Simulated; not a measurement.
System: CaSi.

Computed with an electronic-structure code: a formula put on the sites of a structure type, uncorrected energy per atom over the elements' standard states (H N O F Cl as gases), plane-wave PAW DFT, cell and atoms relaxed at 0 K and 0 GPa, spin start parallel or as listed, metals to 4 meV/atom. Level: PBE, no spin polarisation.

- wave cutoff: 420 eV

The names give the starting types; a cell can relax into another structure.

Predict the formation energy of each starting structure type. The cases: caesium chloride type; wurtzite type; nickel arsenide type.

The lowest is caesium chloride type, at −0.220 eV/atom; the next, nickel arsenide type, is 0.177 eV/atom higher. In rising order: caesium chloride type (−0.220), nickel arsenide type (−0.043), wurtzite type (0.396), in eV/atom. The volume per atom, in Å³, is 23.14 for caesium chloride type, 35.02 for wurtzite type and 25.24 for nickel arsenide type. The final space group number is 221 for caesium chloride type, 194 for wurtzite type and 194 for nickel arsenide type.

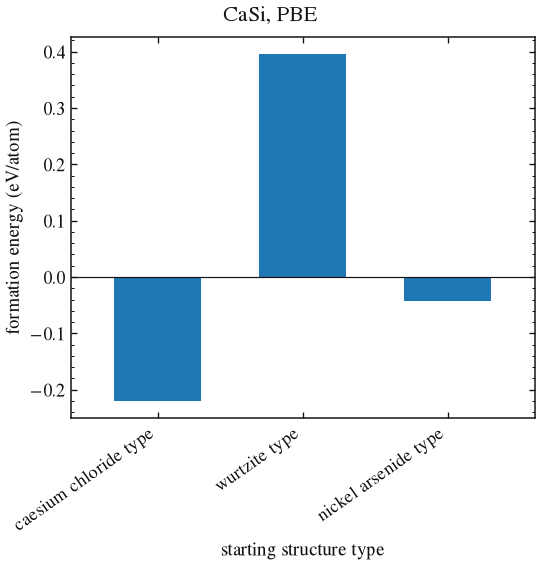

Time and hardware: 3 timed runs behind this (PBE cell relaxation; inputs of 2 to 4 atoms) took 29 to 48 s of wall time each, on one thread of Intel Xeon Platinum 8259CL (Skylake/Cascade Lake). The hosts were shared with other jobs. The program was a development build.
